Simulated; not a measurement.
## Geometry relaxation of Si$_{127}$S (part 3 of 3)

The same run, continued: Si$_{127}$S (defect cell, 128 atoms in the cell); DFT, PBEsol, PAW, plane waves; cutoff 420 eV, 1×1×1 k-mesh, Fermi–Dirac smearing of 0.01 eV.

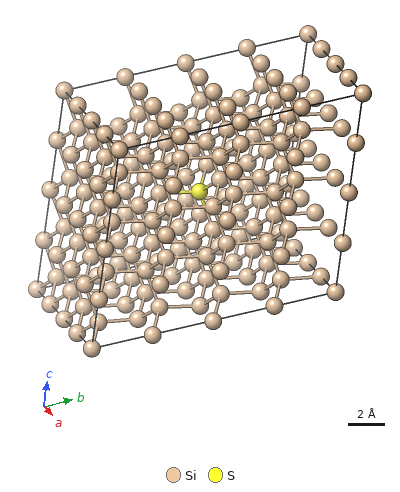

**Figure 1.** The structure as given in the input (ball-and-stick view of the cell of the calculation, seen slightly off an axis).

Output, continued
```
--- Relaxed structure (6 steps of the walk, 5 accepted, 0 SCFs on fresh bases) ---
  F+E_penalty+E_count = -79807.79989846 eV   max|allowed force component| = 9.733e-3 eV/Å
  atoms:
    - { symbol: Si, position: [0.0003144405798109293, -7.446112413806044e-5, -0.0003677417462920834] }
    - { symbol: Si, position: [0.5001378974756021, 0.9994825336259863, 0.9993163511241252] }
    - { symbol: Si, position: [-7.023354714810748e-5, 0.4997234861025399, 0.9992884101441529] }
    - { symbol: Si, position: [-2.716122057649928e-5, 0.9994982405682977, 0.49945580985477617] }
    - { symbol: Si, position: [0.25037626092807247, 0.24995687688083162, 0.24965545587429633] }
    - { symbol: Si, position: [0.5002134909703085, 0.4998098981560811, -0.0006661338586524401] }
    - { symbol: Si, position: [0.5002476302397569, 0.9995198562406866, 0.4995440369611076] }
    - { symbol: Si, position: [0.7506371534033623, 0.2500822117320164, 0.2499087589356973] }
    - { symbol: Si, position: [0.9999802930656989, 0.4998357876996536, 0.49952782559476805] }
    - { symbol: Si, position: [0.25051961515407106, 0.7502059609381494, 0.24991019516594715] }
    - { symbol: Si, position: [0.25052364837582264, 0.25010641673004197, 0.7499948113620017] }
    - { symbol: Si, position: [0.7505944006853598, 0.750188883504868, 0.24952749557256548] }
    - { symbol: Si, position: [0.7506128228010978, 0.24973835515248827, 0.7499573385241906] }
    - { symbol: Si, position: [0.250150759709331, 0.7502103789549678, 0.7499542881254916] }
    - { symbol: Si, position: [0.7504451255119248, 0.7500321515212546, 0.7497258977766302] }
    - { symbol: Si, position: [0.06292254584404984, 0.06247643220768702, 0.06226953064556763] }
    - { symbol: Si, position: [0.5628548808657174, 0.062206705879272906, 0.06191230817041582] }
    - { symbol: Si, position: [0.06264892353712498, 0.5624048547506395, 0.061924705293116944] }
    - { symbol: Si, position: [0.0626033121809654, 0.0621942396192914, 0.5621650535440598] }
    - { symbol: Si, position: [0.31297746827103784, 0.3125768124114408, 0.31235526305685807] }
    - { symbol: Si, position: [0.5630702114612695, 0.5626207182664847, 0.06227626301496425] }
    - { symbol: Si, position: [0.5630347769262094, 0.06254960164405654, 0.5623750935876028] }
    - { symbol: Si, position: [0.8135924258313518, 0.31262665534838535, 0.31239048643910283] }
    - { symbol: Si, position: [0.06299454758108475, 0.5626115718518678, 0.562387686907783] }
    - { symbol: Si, position: [0.3130059726271174, 0.8132313100454075, 0.31238259473050334] }
    - { symbol: Si, position: [0.31301403839967723, 0.31261006168781946, 0.8129669728612692] }
    - { symbol: Si, position: [0.5637893175359756, 0.5633989982868408, 0.5633116387152745] }
    - { symbol: Si, position: [0.8131407536087749, 0.8127393732189452, 0.3121818251314076] }
    - { symbol: Si, position: [0.8131303664311262, 0.31244686435155034, 0.812477260058868] }
    - { symbol: Si, position: [0.3128405591649501, 0.8127310336226772, 0.8124853291481111] }
    - { symbol: Si, position: [0.8130357667169869, 0.8126641502465063, 0.8123644200477724] }
    - { symbol: Si, position: [0.0004576437159148543, 4.680956823745739e-5, 0.24959072204387597] }
    - { symbol: Si, position: [0.25013069309573127, 0.24975680210576484, 1.0003079810669673] }
    - { symbol: Si, position: [0.5002153043059792, 0.0006709043759213218, 0.24920521991001332] }
    - { symbol: Si, position: [0.7503691954592492, 0.24982736700657304, -5.226460346341444e-5] }
    - { symbol: Si, position: [0.0010392543989522218, 0.4998200116061443, 0.24922054689399697] }
    - { symbol: Si, position: [0.2502150178205238, 0.7499931993594431, 0.9999415671505664] }
    - { symbol: Si, position: [1.0003844817030476, 0.9999745391405396, 0.7495098940629437] }
    - { symbol: Si, position: [0.2504509096758254, 0.2500900005653136, 0.4996958402369586] }
    - { symbol: Si, position: [0.500156667802131, 0.4997902169549116, 0.24996922925111448] }
    - { symbol: Si, position: [0.750177564514734, 0.7497751666771665, 1.000127666448949] }
    - { symbol: Si, position: [0.5001744138977896, 0.00015357940169924422, 0.7496558516034865] }
    - { symbol: Si, position: [0.7519032784066064, 0.2498114011758929, 0.49950371929380677] }
    - { symbol: Si, position: [0.0005501195607203746, 0.4997759347361517, 0.749663500827751] }
    - { symbol: Si, position: [0.2502516158867935, 0.7514859216032914, 0.4994871196221383] }
    - { symbol: Si, position: [0.4992251272677653, 0.4988606275282353, 0.7498991261717449] }
    - { symbol: Si, position: [0.7502299364203607, 0.7498199919553014, 0.4995647391180741] }
    - { symbol: Si, position: [0.06301840577638171, 0.06261378403038256, 0.312045566545308] }
    - { symbol: Si, position: [0.3129825831926504, 0.31251814283467405, 0.06223377418504139] }
    - { symbol: Si, position: [0.563009185510938, 0.06266856752317446, 0.31206143534892855] }
    - { symbol: Si, position: [0.8130998014145235, 0.3124168508290256, 0.06234759591526284] }
    - { symbol: Si, position: [0.06309424838527178, 0.562598451197374, 0.31203664163573364] }
    - { symbol: Si, position: [0.31286810444439617, 0.8126501459254827, 0.062341451316112795] }
    - { symbol: Si, position: [0.062899307131531, 0.06247679656584257, 0.8121535759231393] }
    - { symbol: Si, position: [0.31301641074251874, 0.31255587149586617, 0.5624388267438926] }
    - { symbol: Si, position: [0.5673516997437185, 0.5669936403139411, 0.3022500904728027] }
    - { symbol: Si, position: [0.813017265032191, 0.8125742078119784, 0.062090313955259435] }
    - { symbol: Si, position: [0.5630358042634677, 0.06264351790620448, 0.8117688018681504] }
    - { symbol: Si, position: [0.8138244426952033, 0.3119243100448261, 0.5624833762370417] }
    - { symbol: Si, position: [0.06310632697218854, 0.562636320456375, 0.8117195549613994] }
    - { symbol: Si, position: [0.31236048493317775, 0.8134030236397463, 0.5624747462963419] }
    - { symbol: Si, position: [0.5630039908334271, 0.5625810373577441, 0.8109873474678015] }
    - { symbol: Si, position: [0.8129444106130332, 0.812519291862805, 0.562194615529481] }
    - { symbol: Si, position: [0.0004717776790785222, 0.24981481665830868, 0.9997915016302727] }
    - { symbol: Si, position: [0.2501781701604129, 1.0005760063353588, 0.24945220531656287] }
    - { symbol: Si, position: [0.500287286131611, 0.2495096769735215, 1.0003205325309936] }
    - { symbol: Si, position: [0.7504006922924042, 1.0001923026460056, 0.24954526655754428] }
    - { symbol: Si, position: [1.0003986018696516, 0.7497455776787182, -0.0002663712113398775] }
    - { symbol: Si, position: [0.0009824686899965185, 0.24951169253170669, 0.49960518886611466] }
    - { symbol: Si, position: [0.2505101329058972, 0.4999048132756456, 0.24977807414473596] }
    - { symbol: Si, position: [0.5001876019030598, 0.749895185052017, -0.00012852101011084915] }
    - { symbol: Si, position: [0.25023522323341063, 0.00018044242347051154, 0.749726427102129] }
    - { symbol: Si, position: [0.5002195345955153, 0.25027303513348576, 0.49950068203768894] }
    - { symbol: Si, position: [0.7519825530231083, 0.49976536810468614, 0.24950146052972388] }
    - { symbol: Si, position: [0.7501750163770553, 1.0004052072486793, 0.7494953275344216] }
    - { symbol: Si, position: [0.0005887647381982442, 0.749879682697319, 0.49951476063102807] }
    - { symbol: Si, position: [0.2501457846067656, 0.4997296130875646, 0.7513926309348788] }
    - { symbol: Si, position: [0.4992847736413489, 0.7499864850084896, 0.49853031074012966] }
    - { symbol: Si, position: [0.7502398345545209, 0.49982968922399507, 0.749571472547164] }
    - { symbol: Si, position: [0.0629906783990841, 0.3123250011147498, 0.062337843382291175] }
    - { symbol: Si, position: [0.31291062455965446, 0.06251271314424611, 0.31232367363502783] }
    - { symbol: Si, position: [0.5629930981244814, 0.3123491724148737, 0.06240335169508354] }
    - { symbol: Si, position: [0.8130825213330439, 0.06254597968713588, 0.31222374786042867] }
    - { symbol: Si, position: [0.06287759120020642, 0.8124521363541126, 0.06221012563126671] }
    - { symbol: Si, position: [0.06303900013592725, 0.31235228738586707, 0.5623649195840719] }
    - { symbol: Si, position: [0.31295332146781707, 0.5626484434394075, 0.3123424002229921] }
    - { symbol: Si, position: [0.563039775961495, 0.8119135600205577, 0.06245981048033744] }
    - { symbol: Si, position: [0.3128645923095903, 0.06257148245596056, 0.8124267280346869] }
    - { symbol: Si, position: [0.5672316138043988, 0.30267430989432664, 0.5668167909317864] }
    - { symbol: Si, position: [0.8139133266140156, 0.5627018164305709, 0.3116609080466365] }
    - { symbol: Si, position: [0.8130045037183685, 0.062331449421221485, 0.8123398997268116] }
    - { symbol: Si, position: [0.06315046475200436, 0.8119095973243808, 0.562380908425343] }
    - { symbol: Si, position: [0.3123004017281997, 0.5627609911910647, 0.8132206139630034] }
    - { symbol: Si, position: [0.5629928691442824, 0.8111301085730135, 0.562357901605216] }
    - { symbol: Si, position: [0.8129163776123612, 0.5625005424162274, 0.8122469771896007] }
    - { symbol: Si, position: [0.2502525563574961, 1.0000187268911054, -0.00020047999740668843] }
    - { symbol: Si, position: [0.750190160606761, 0.9999561028090346, -0.0002653903252675116] }
    - { symbol: Si, position: [1.0009393445410595, 0.24978055999173582, 0.24948906545616378] }
    - { symbol: Si, position: [0.2499402465155027, 0.4998169280462531, 0.0003478153897674141] }
    - { symbol: Si, position: [0.249913797846816, 1.0005551376301887, 0.49963892806725296] }
    - { symbol: Si, position: [0.5003020649342954, 0.2500869585067509, 0.24980801881364384] }
    - { symbol: Si, position: [0.7503463728677106, 0.49973166387862833, 0.9998771701655677] }
    - { symbol: Si, position: [0.7503025004243509, 1.0001567087711003, 0.4995343919473335] }
    - { symbol: Si, position: [1.0005983416182884, 0.74998744225325, 0.2495576144357292] }
    - { symbol: Si, position: [0.0005837135706955321, 0.24981214690263887, 0.7497599501447991] }
    - { symbol: Si, position: [0.2507276150827707, 0.4997577480830189, 0.49953474223079913] }
    - { symbol: Si, position: [0.5001286362273775, 0.751609513427503, 0.24951371064028238] }
    - { symbol: Si, position: [0.5001292365746866, 0.24967374826342997, 0.7514645268668443] }
    - { symbol: Si, position: [0.7503958044619753, 0.49885987477217075, 0.49857845285678826] }
    - { symbol: Si, position: [1.0007841113279827, 0.7497657002655661, 0.7495230756053682] }
    - { symbol: Si, position: [0.5002259457019003, 0.7498143090687039, 0.7495957685165212] }
    - { symbol: Si, position: [0.31272709209636984, 0.06261205379144952, 0.062305516785711446] }
    - { symbol: Si, position: [0.8128391384274191, 0.062498550083215254, 0.06220008139603761] }
    - { symbol: Si, position: [0.06293780037496324, 0.31251890711431185, 0.31228413073465383] }
    - { symbol: Si, position: [0.3127509778560019, 0.562610877104119, 0.06237459409210738] }
    - { symbol: Si, position: [0.3127683850000247, 0.06266563558887561, 0.5623340523379725] }
    - { symbol: Si, position: [0.5630782876004676, 0.31257399107768385, 0.3123074794298552] }
    - { symbol: Si, position: [0.8123433115858745, 0.5626490801020774, 0.06242310678454743] }
    - { symbol: Si, position: [0.8123861763127191, 0.06272139745965993, 0.5623538808932385] }
    - { symbol: Si, position: [0.06296978115674867, 0.8126754505907274, 0.3122060112795155] }
    - { symbol: Si, position: [0.06298491372484522, 0.31245843885798247, 0.8124259811647949] }
    - { symbol: Si, position: [0.30328682477592145, 0.5667898083821106, 0.566704723850532] }
    - { symbol: Si, position: [0.5631114609254325, 0.8135489522426907, 0.31161251756768304] }
    - { symbol: Si, position: [0.5631560277320077, 0.3119287741333324, 0.8131940585588724] }
    - { symbol: Si, position: [0.8115921831794991, 0.5625822222064355, 0.5623272841214164] }
    - { symbol: Si, position: [0.06273303947823028, 0.8126018324457932, 0.812341668169633] }
    - { symbol: Si, position: [0.562912793672619, 0.8125236402665523, 0.8122267050371088] }
    - { symbol: S, position: [0.5002226734415725, 0.49985553996659676, 0.4995118934215137] }
--- Löwdin populations: 128 sites ---
  site symbol       q [e]
     0     Si      3.9679
     1     Si      3.9834
     2     Si      3.9834
     3     Si      3.9833
     4     Si      3.9683
     5     Si      3.9748
     6     Si      3.9748
     7     Si      3.9703
     8     Si      3.9748
     9     Si      3.9704
    10     Si      3.9703
    11     Si      3.9698
    12     Si      3.9697
    13     Si      3.9697
    14     Si      3.9674
    15     Si      3.9670
    16     Si      3.9679
    17     Si      3.9679
    18     Si      3.9679
    19     Si      3.9662
    20     Si      3.9573
    21     Si      3.9574
    22     Si      3.9745
    23     Si      3.9574
    24     Si      3.9745
    25     Si      3.9745
    26     Si      3.8654
    27     Si      3.9654
    28     Si      3.9654
    29     Si      3.9654
    30     Si      3.9641
    31     Si      3.9630
    32     Si      3.9603
    33     Si      3.9618
    34     Si      3.9640
    35     Si      3.9618
    36     Si      3.9639
    37     Si      3.9636
    38     Si      3.9620
    39     Si      3.9597
    40     Si      3.9624
    41     Si      3.9634
    42     Si      3.9544
    43     Si      3.9634
    44     Si      3.9545
    45     Si      3.9591
    46     Si      3.9641
    47     Si      3.9630
    48     Si      3.9638
    49     Si      3.9643
    50     Si      3.9630
    51     Si      3.9643
    52     Si      3.9630
    53     Si      3.9642
    54     Si      3.9669
    55     Si      3.9017
    56     Si      3.9628
    57     Si      3.9638
    58     Si      3.9649
    59     Si      3.9638
    60     Si      3.9649
    61     Si      3.9624
    62     Si      3.9636
    63     Si      3.9630
    64     Si      3.9603
    65     Si      3.9618
    66     Si      3.9640
    67     Si      3.9636
    68     Si      3.9619
    69     Si      3.9619
    70     Si      3.9634
    71     Si      3.9640
    72     Si      3.9598
    73     Si      3.9543
    74     Si      3.9623
    75     Si      3.9634
    76     Si      3.9544
    77     Si      3.9593
    78     Si      3.9640
    79     Si      3.9630
    80     Si      3.9638
    81     Si      3.9643
    82     Si      3.9630
    83     Si      3.9642
    84     Si      3.9643
    85     Si      3.9669
    86     Si      3.9638
    87     Si      3.9630
    88     Si      3.9011
    89     Si      3.9649
    90     Si      3.9627
    91     Si      3.9638
    92     Si      3.9649
    93     Si      3.9624
    94     Si      3.9635
    95     Si      3.9630
    96     Si      3.9636
    97     Si      3.9603
    98     Si      3.9618
    99     Si      3.9619
   100     Si      3.9619
   101     Si      3.9634
   102     Si      3.9634
   103     Si      3.9640
   104     Si      3.9640
   105     Si      3.9598
   106     Si      3.9543
   107     Si      3.9543
   108     Si      3.9593
   109     Si      3.9624
   110     Si      3.9640
   111     Si      3.9630
   112     Si      3.9642
   113     Si      3.9638
   114     Si      3.9643
   115     Si      3.9643
   116     Si      3.9669
   117     Si      3.9638
   118     Si      3.9638
   119     Si      3.9630
   120     Si      3.9630
   121     Si      3.9004
   122     Si      3.9649
   123     Si      3.9649
   124     Si      3.9624
   125     Si      3.9627
   126     Si      3.9635
   127      S      6.0936
  spilling = 0.009196 (of n_electrons = 514.000000)
```

Key numbers

| quantity | value |
| --- | --- |
| outcome | converged |
| electrons treated | 514 |
| free energy | −79807.7999 eV |
| Fermi energy | 6.609 eV |
| largest force (length of the vector) at the end | 0.012 eV/Å |
| hardware | 1 × NVIDIA GB300 Max-Q, 8 threads of Arm Neoverse-V2, 125 GiB of memory available, shared host |
| wall time | 15 s (CPU time 20 s) |
| peak memory | 2.3 GiB |

The k-point mesh may be coarse for a cell of this size, so the results may not be converged.
